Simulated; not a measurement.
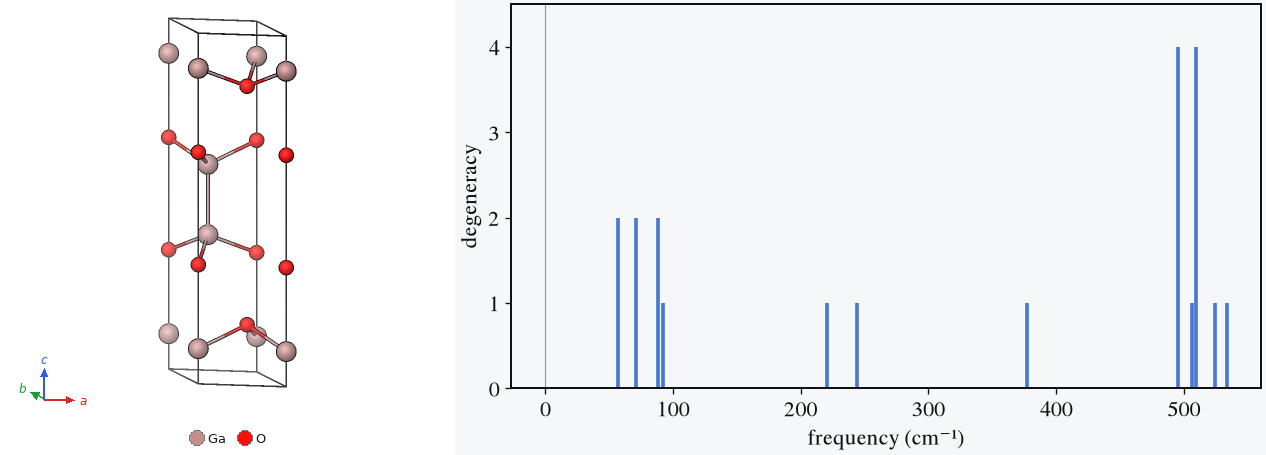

The plot gives the computed zone-centre optical phonon frequencies (the three acoustic modes are left out) for GaO, space group P-6m2 (No. 187) (cell built by us, not taken from a database). The conventional cell is drawn beside the plot.

Structure:
```
CELL_PARAMETERS angstrom
3.04989 0.00000 0.00000
-1.52495 2.64128 0.00000
0.00000 0.00000 12.14399
ATOMIC_POSITIONS crystal
Ga 0.33333 0.66667 0.39967
Ga 0.33333 0.66667 0.60033
Ga 0.00000 0.00000 0.10035
Ga 0.00000 0.00000 0.89965
O 0.66667 0.33333 0.15991
O 0.66667 0.33333 0.84009
O 0.00000 0.00000 0.33977
O 0.00000 0.00000 0.66023
```

Method: harmonic phonon frequencies at the zone centre with atoms at rest in the given cell, without the long-range term of polar modes, the three translations left out, imaginary frequencies are negative; plane waves with PAW datasets, Γ-centred k mesh. Level: PBE, no spin polarisation.

```json
{"setting": "wave cutoff", "value": "420 eV"}
{"setting": "k mesh", "value": "12×12×4"}
{"setting": "occupations", "value": "fixed"}
{"setting": "pressure", "value": "10 GPa"}
{"setting": "phonon method", "value": "linear response"}
```

### What do the frequencies say about stability?

No frequency is imaginary, so the structure is stable to these displacements (zone-boundary modes weren't tested here).

### What is the highest frequency?

The highest mode lies at 534.0 cm⁻¹ (without the field of polar modes).

Limits of the calculation: response not fully shown to be converged on the k mesh; gap may have closed between mesh points; weakly bound, no dispersion correction.

The computed values:

| frequency (cm⁻¹) |
| --- |
| 56.8 |
| 56.8 |
| 71.5 |
| 71.5 |
| 88.7 |
| 88.7 |
| 92.4 |
| 220.5 |
| 244.1 |
| 377.6 |
| 495.6 |
| 495.6 |
| 495.7 |
| 495.7 |
| 506.7 |
| 509.4 |
| 509.4 |
| 509.4 |
| 509.4 |
| 524.3 |
| 534.0 |

Cost: the PBE phonon run behind this took 7.1 min on 2 threads of Intel Xeon 6975P-C (Granite Rapids), with a peak memory of 3.1 GiB. Command: `dft run input.yaml --threads 2 --pin off --max-ram 6144MiB --backend cpu --events-out ev --progress --plain --runs-dir out`. The host was shared with other jobs. The program was a development build.
